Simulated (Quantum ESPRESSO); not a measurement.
# NiO (F-43m) in Quantum ESPRESSO: reference runs

Reference runs on NiO: the cell as given and a disturbed copy.

All numbers are computed with Quantum ESPRESSO 7.5; they aren't measurements. Logs are shortened: lines on timing, memory, paths and dates and some standing lists are left out, and cuts for length are marked.

## Step 1: The crystal as given

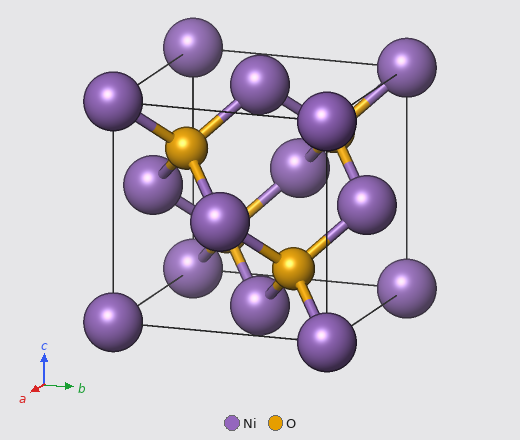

The structure, seen slightly off an axis (nickel purple, oxygen amber).

The cell was built by a generator and needn't be a form met in nature.

## Step 2: Single point, PBE, collinear spin, ferromagnetic start

Input file pw.in:

```
&CONTROL
  calculation = 'scf'
  prefix = 'pwscf'
  outdir = './tmp'
  pseudo_dir = './pseudo'
  tprnfor = .true.
  tstress = .true.
  disk_io = 'low'
/
&SYSTEM
  ibrav = 0
  nat = 2
  ntyp = 2
  ecutwfc = 55
  ecutrho = 440
  nbnd = 22
  occupations = 'smearing'
  smearing = 'fd'
  degauss = 0.00367493
  nspin = 2
  starting_magnetization(1) = 0.0556
  starting_magnetization(2) = 0
/
&ELECTRONS
  conv_thr = 4d-10
  electron_maxstep = 120
  mixing_beta = 0.3
/
ATOMIC_SPECIES
Ni    58.6934 ni_pbe_v1.4.uspp.F.UPF
O     15.9990 O.pbe-n-kjpaw_psl.0.1.UPF
CELL_PARAMETERS angstrom
   0.0000000000    2.0621708800    2.0621708800
   2.0621708800    0.0000000000    2.0621708800
   2.0621708800    2.0621708800    0.0000000000
ATOMIC_POSITIONS crystal
Ni     0.0000000000    0.0000000000    0.0000000000
O      0.7500000000    0.7500000000    0.7500000000
K_POINTS automatic
11 11 11 0 0 0
```

Input file pp_density.in:

```
&INPUTPP
  prefix = 'pwscf'
  outdir = './tmp'
  filplot = 'density.dat'
  plot_num = 0
/
&PLOT
  nfile = 1
  filepp(1) = 'density.dat'
  iflag = 3
  output_format = 6
  fileout = 'density.cube'
/
```

Input file pp_potential.in:

```
&INPUTPP
  prefix = 'pwscf'
  outdir = './tmp'
  filplot = 'potential.dat'
  plot_num = 11
/
&PLOT
  nfile = 1
  filepp(1) = 'potential.dat'
  iflag = 3
  output_format = 6
  fileout = 'potential.cube'
/
```

Input file pp_spin.in:

```
&INPUTPP
  prefix = 'pwscf'
  outdir = './tmp'
  filplot = 'spin.dat'
  plot_num = 6
/
&PLOT
  nfile = 1
  filepp(1) = 'spin.dat'
  iflag = 3
  output_format = 6
  fileout = 'spin.cube'
/
```

Potentials or basis: SSSP 1.3 efficiency PBE.

On the command line:

```sh
$ OMP_NUM_THREADS=1 pw.x -in pw.in > pw.out
$ OMP_NUM_THREADS=1 pp.x -in pp_density.in > pp_density.out
$ OMP_NUM_THREADS=1 pp.x -in pp_potential.in > pp_potential.out
$ OMP_NUM_THREADS=1 pp.x -in pp_spin.in > pp_spin.out
```

pw.out:

```text
This program is part of the open-source Quantum ESPRESSO suite
     for quantum simulation of materials; please cite
         "P. Giannozzi et al., J. Phys.:Condens. Matter 21 395502 (2009);
         "P. Giannozzi et al., J. Phys.:Condens. Matter 29 465901 (2017);
         "P. Giannozzi et al., J. Chem. Phys. 152 154105 (2020);
     in publications or presentations arising from this work. More details at

     file O.pbe-n-kjpaw_psl.0.1.UPF: wavefunction(s)  2P renormalized
     Message from routine setup:
     using ibrav=0 with symmetry is DISCOURAGED, use correct ibrav instead

     G-vector sticks info
     --------------------
     sticks:   dense  smooth     PW     G-vecs:    dense   smooth      PW
     Sum         925     451    151                18499     6423    1243

     Using Slab Decomposition

     bravais-lattice index     =            0
     lattice parameter (alat)  =       5.5111  a.u.
     unit-cell volume          =     118.3588 (a.u.)^3
     number of atoms/cell      =            2
     number of atomic types    =            2
     number of electrons       =        24.00
     number of Kohn-Sham states=           22
     kinetic-energy cutoff     =      55.0000  Ry
     charge density cutoff     =     440.0000  Ry
     scf convergence threshold =      4.0E-10
     mixing beta               =       0.3000
     number of iterations used =            8  plain     mixing
     Exchange-correlation= SLA  PW   PBX  PBC
                           (   1   4   3   4   0   0   0)

     celldm(1)=   5.511103  celldm(2)=   0.000000  celldm(3)=   0.000000
     celldm(4)=   0.000000  celldm(5)=   0.000000  celldm(6)=   0.000000

     crystal axes: (cart. coord. in units of alat)
               a(1) = (   0.000000   0.707107   0.707107 )
               a(2) = (   0.707107   0.000000   0.707107 )
               a(3) = (   0.707107   0.707107   0.000000 )

     reciprocal axes: (cart. coord. in units 2 pi/alat)
               b(1) = ( -0.707107  0.707107  0.707107 )
               b(2) = (  0.707107 -0.707107  0.707107 )
               b(3) = (  0.707107  0.707107 -0.707107 )

     PseudoPot. # 1 for Ni read from file:
     ni_pbe_v1.4.uspp.F.UPF
     Pseudo is Ultrasoft + core correction, Zval = 18.0
     Generated by new atomic code, or converted to UPF format
     Using radial grid of  865 points,  6 beta functions with:
                l(1) =   0
                l(2) =   0
                l(3) =   1
                l(4) =   1
                l(5) =   2
                l(6) =   2
     Q(r) pseudized with 10 coefficients,  rinner =    0.980   0.980   0.980
                                                       0.980   0.980

     PseudoPot. # 2 for O  read from file:
     O.pbe-n-kjpaw_psl.0.1.UPF
     Pseudo is Projector augmented-wave + core cor, Zval =  6.0
     Generated using "atomic" code by A. Dal Corso  v.5.0.99 svn rev. 10869
     Shape of augmentation charge: BESSEL
     Using radial grid of 1095 points,  4 beta functions with:
                l(1) =   0
                l(2) =   0
                l(3) =   1
                l(4) =   1
     Q(r) pseudized with 0 coefficients

     atomic species   valence    mass     pseudopotential
     Ni               18.00    58.69340     Ni( 1.00)
     O                 6.00    15.99900     O ( 1.00)

     Starting magnetic structure
     atomic species   magnetization
     Ni              0.056
     O               0.000

     24 Sym. Ops. (no inversion) found

   Cartesian axes

     site n.     atom                  positions (alat units)
         1        Ni     tau(   1) = (   0.0000000   0.0000000   0.0000000  )
         2        O      tau(   2) = (   1.0606602   1.0606602   1.0606602  )

     number of k points=    56  Fermi-Dirac smearing, width (Ry)=  0.0037
                       cart. coord. in units 2pi/alat
        k(    1) = (   0.0000000   0.0000000   0.0000000), wk =   0.0007513
        k(    2) = (   0.0642824   0.0642824  -0.0642824), wk =   0.0060105
        k(    3) = (   0.1285649   0.1285649  -0.1285649), wk =   0.0060105
        k(    4) = (   0.1928473   0.1928473  -0.1928473), wk =   0.0060105
        k(    5) = (   0.2571297   0.2571297  -0.2571297), wk =   0.0060105
        k(    6) = (   0.3214122   0.3214122  -0.3214122), wk =   0.0060105
[... 48 lines left out ...]
        k(   55) = (  -0.0642824  -0.4499770   0.7071068), wk =   0.0180316
        k(   56) = (   0.0000000  -0.3856946   0.6428243), wk =   0.0180316

     Dense  grid:    18499 G-vectors     FFT dimensions: (  40,  40,  40)

     Smooth grid:     6423 G-vectors     FFT dimensions: (  25,  25,  25)

     Check: negative core charge=   -0.000011
     Generating pointlists ...
     new r_m :   0.2526 (alat units)  1.3921 (a.u.) for type    1
     new r_m :   0.2526 (alat units)  1.3921 (a.u.) for type    2

     Initial potential from superposition of free atoms

     starting charge      22.0000, renormalised to      24.0000
     Starting wfcs are   17 randomized atomic wfcs +    5 random wfcs

     Self-consistent Calculation

     iteration #  1     ecut=    55.00 Ry     beta= 0.30
     Davidson diagonalization with overlap
     ethr =  1.00E-02,  avg # of iterations =  5.9

     total energy              =    -375.27409950 Ry
     estimated scf accuracy    <      32.52030799 Ry

     total magnetization       =     0.29 Bohr mag/cell
     absolute magnetization    =     0.35 Bohr mag/cell

     iteration #  2     ecut=    55.00 Ry     beta= 0.30
     Davidson diagonalization with overlap
     ethr =  1.00E-02,  avg # of iterations =  3.0

     total energy              =    -383.74374468 Ry
     estimated scf accuracy    <      10.15542567 Ry

     total magnetization       =     0.08 Bohr mag/cell
     absolute magnetization    =     0.09 Bohr mag/cell

     iteration #  3     ecut=    55.00 Ry     beta= 0.30
     Davidson diagonalization with overlap
     ethr =  1.00E-02,  avg # of iterations =  2.0

     total energy              =    -384.81778207 Ry
     estimated scf accuracy    <       0.12430664 Ry

     total magnetization       =     0.60 Bohr mag/cell
     absolute magnetization    =     0.60 Bohr mag/cell

     iteration #  4     ecut=    55.00 Ry     beta= 0.30
     Davidson diagonalization with overlap
     ethr =  5.18E-04,  avg # of iterations =  1.5

     total energy              =    -384.82859596 Ry
     estimated scf accuracy    <       0.01709346 Ry

     total magnetization       =     0.71 Bohr mag/cell
     absolute magnetization    =     0.71 Bohr mag/cell

     iteration #  5     ecut=    55.00 Ry     beta= 0.30
     Davidson diagonalization with overlap
     ethr =  7.12E-05,  avg # of iterations =  1.9

     total energy              =    -384.82681057 Ry
     estimated scf accuracy    <       0.00892977 Ry

     total magnetization       =     0.74 Bohr mag/cell
     absolute magnetization    =     0.74 Bohr mag/cell

     iteration #  6     ecut=    55.00 Ry     beta= 0.30
     Davidson diagonalization with overlap
     ethr =  3.72E-05,  avg # of iterations =  2.2

     total energy              =    -384.82973378 Ry
     estimated scf accuracy    <       0.00443513 Ry

     total magnetization       =     0.83 Bohr mag/cell
     absolute magnetization    =     0.84 Bohr mag/cell

     iteration #  7     ecut=    55.00 Ry     beta= 0.30
     Davidson diagonalization with overlap
     ethr =  1.85E-05,  avg # of iterations =  1.0

     total energy              =    -384.82965922 Ry
     estimated scf accuracy    <       0.00212499 Ry

     total magnetization       =     0.84 Bohr mag/cell
     absolute magnetization    =     0.84 Bohr mag/cell

     iteration #  8     ecut=    55.00 Ry     beta= 0.30
     Davidson diagonalization with overlap
     ethr =  8.85E-06,  avg # of iterations =  1.6

     total energy              =    -384.82984198 Ry
     estimated scf accuracy    <       0.00101500 Ry

     total magnetization       =     0.87 Bohr mag/cell
     absolute magnetization    =     0.88 Bohr mag/cell

     iteration #  9     ecut=    55.00 Ry     beta= 0.30
     Davidson diagonalization with overlap
     ethr =  4.23E-06,  avg # of iterations =  1.1

     total energy              =    -384.82973463 Ry
     estimated scf accuracy    <       0.00129768 Ry

     total magnetization       =     0.93 Bohr mag/cell
     absolute magnetization    =     0.94 Bohr mag/cell

     iteration # 10     ecut=    55.00 Ry     beta= 0.30
     Davidson diagonalization with overlap
     ethr =  4.23E-06,  avg # of iterations =  1.0

     total energy              =    -384.82985612 Ry
     estimated scf accuracy    <       0.00105216 Ry

     total magnetization       =     1.06 Bohr mag/cell
     absolute magnetization    =     1.08 Bohr mag/cell

     iteration # 11     ecut=    55.00 Ry     beta= 0.30
     Davidson diagonalization with overlap
     ethr =  4.23E-06,  avg # of iterations =  1.0

     total energy              =    -384.82997231 Ry
     estimated scf accuracy    <       0.00008901 Ry

     total magnetization       =     1.12 Bohr mag/cell
     absolute magnetization    =     1.13 Bohr mag/cell

     iteration # 12     ecut=    55.00 Ry     beta= 0.30
     Davidson diagonalization with overlap
     ethr =  3.71E-07,  avg # of iterations =  1.5

     total energy              =    -384.83000855 Ry
     estimated scf accuracy    <       0.00000039 Ry

     total magnetization       =     1.15 Bohr mag/cell
     absolute magnetization    =     1.16 Bohr mag/cell

     iteration # 13     ecut=    55.00 Ry     beta= 0.30
     Davidson diagonalization with overlap
     ethr =  1.63E-09,  avg # of iterations =  2.0

     total energy              =    -384.83000880 Ry
     estimated scf accuracy    <       0.00000036 Ry

     total magnetization       =     1.15 Bohr mag/cell
     absolute magnetization    =     1.16 Bohr mag/cell

     iteration # 14     ecut=    55.00 Ry     beta= 0.30
     Davidson diagonalization with overlap
     ethr =  1.48E-09,  avg # of iterations =  1.1

     total energy              =    -384.83000887 Ry
     estimated scf accuracy    <          9.6E-09 Ry

     total magnetization       =     1.15 Bohr mag/cell
     absolute magnetization    =     1.17 Bohr mag/cell

     iteration # 15     ecut=    55.00 Ry     beta= 0.30
     Davidson diagonalization with overlap
     ethr =  4.00E-11,  avg # of iterations =  2.0

     total energy              =    -384.83000896 Ry
     estimated scf accuracy    <          1.1E-09 Ry

     total magnetization       =     1.15 Bohr mag/cell
     absolute magnetization    =     1.16 Bohr mag/cell

     iteration # 16     ecut=    55.00 Ry     beta= 0.30
     Davidson diagonalization with overlap
     ethr =  4.77E-12,  avg # of iterations =  1.5

     Magnetic moment per site  (integrated on atomic sphere of radius R)
     atom   1 (R=0.253)  charge= 14.9509  magn=  0.8672
     atom   2 (R=0.253)  charge=  5.0667  magn=  0.2089

     End of self-consistent calculation

     Number of k-points >= 100: set verbosity='high' to print the bands.

     the Fermi energy is    15.6433 ev

!    total energy              =    -384.83000899 Ry
     estimated scf accuracy    <          1.7E-10 Ry
     smearing contrib. (-TS)   =      -0.00114968 Ry
     internal energy E=F+TS    =    -384.82885931 Ry

     The total energy is F=E-TS. E is the sum of the following terms:
     one-electron contribution =    -226.79811380 Ry
     hartree contribution      =     128.68349254 Ry
     xc contribution           =     -43.20242715 Ry
     ewald contribution        =    -234.00018546 Ry
     one-center paw contrib.   =      -9.51162544 Ry

     total magnetization       =     1.15 Bohr mag/cell
     absolute magnetization    =     1.16 Bohr mag/cell

     convergence has been achieved in  16 iterations

     Forces acting on atoms (cartesian axes, Ry/au):

     atom    1 type  1   force =     0.00000000    0.00000000    0.00000000
     atom    2 type  2   force =     0.00000000    0.00000000    0.00000000

     Total force =     0.000000     Total SCF correction =     0.000000

     Computing stress (Cartesian axis) and pressure

          total   stress  (Ry/bohr**3)                   (kbar)     P=      608.08
   0.00413363  -0.00000000  -0.00000000          608.08       -0.00       -0.00
  -0.00000000   0.00413363  -0.00000000           -0.00      608.08       -0.00
  -0.00000000  -0.00000000   0.00413363           -0.00       -0.00      608.08

=------------------------------------------------------------------------------=
   JOB DONE.
=------------------------------------------------------------------------------=
```

Run time: 37 s. Hardware: 1 thread of Arm Neoverse V2, shared host; peak memory 0.14 GiB.

What came out:

```yaml
Free_energy: -5235.8790 eV
Pressure: 60.8 GPa
Band_gap_on_the_k_mesh: none (metal or under the smearing width)
Net_moment: 1.15 μB per cell
Absolute_moment: 1.16 μB per cell
Site_moments: Ni +0.87; O +0.21 μB
Valence_electrons_inside_the_program's_atomic_spheres: Ni 14.95; O 5.07
```

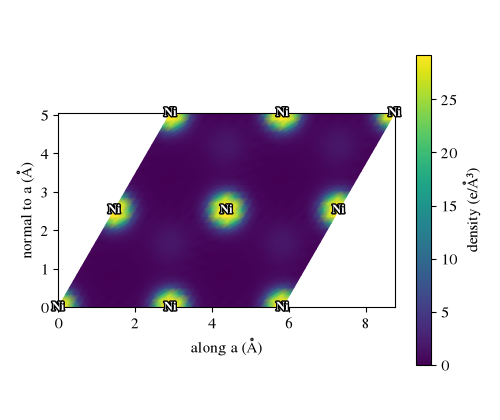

Electron density as the program wrote it (valence pseudo-density) in the ac plane at y = 0.000 (fractional), which holds Ni.

Caveat: a pressure of tens of GPa on the cell as given is suspect, and the run, the potentials or the cell itself is likely at fault; a cell with one magnetic atom can't hold antiferromagnetic order, which such compounds often take; semilocal functionals often make such compounds metallic where correlation or magnetic order opens a gap, which also shifts bond lengths.

(Continued in part 2 of 2.)
